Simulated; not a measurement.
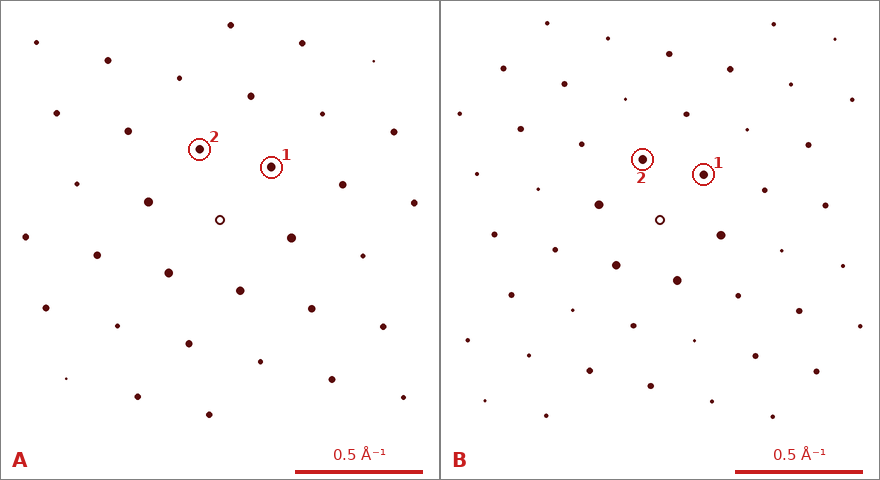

Kinematic electron diffraction patterns (200 kV, B = 0.5 Å², same scale) along [001] of the run's own cell, for the start and the end of one relaxation of S with DFT, PAW plane waves, r2scan. k mesh 7×7×6. The start is a generated model structure, and the relaxation ends in the nearest stationary point of its symmetry, not necessarily the ground state. Spot 1 is -1 0 0 and spot 2 is 0 -1 0 in both.

Start structure:

```
S
1.0
     3.96703    0.00000    0.00000
    -1.98351    3.43554    0.00000
     0.00000    0.00000    4.51134
S
3
Direct
  0.21800 0.00000 0.33330
  0.00000 0.21800 0.66663
  0.78200 0.78200 0.99997
```

Which pattern belongs to the start structure, and which to the relaxed one?

Answer. A is the start: its cell gives d(1) = 3.436 Å, d(2) = 3.436 Å and an angle of 60.0°. B is the relaxed structure, with d(1) = 4.028 Å (+17.2 %), d(2) = 4.028 Å (+17.2 %) and 60.0°.

Name reflections whose intensity changes strongly on relaxation.

Answer. 0 2 0 goes from 9.2 to 0.87 % of the strongest spot; 1 1 0 goes from 52 to 15 % of the strongest spot.

What did the relaxation do to the structure and the energy?

Answer. The volume changed by +33.8 % to 27.43 Å³ an atom; with the mean shift removed, the atoms moved by up to 0.17 Å relative to the cell; the space group stayed P3_121 (No. 152); the free energy fell by 89 meV an atom. Relaxed cell: a = 4.651 Å, b = 4.651 Å, c = 4.393 Å, α = 90.00°, β = 90.00°, γ = 120.00°.

Run time: the run behind this (3 atoms in its input) needed 70 s of wall time on 2 threads (processor not recorded). The command was `dft run input.yaml --threads 2 --pin off --max-ram 3584MiB --backend cpu --events-out ev --progress --plain --runs-dir out`. The program was a development build.
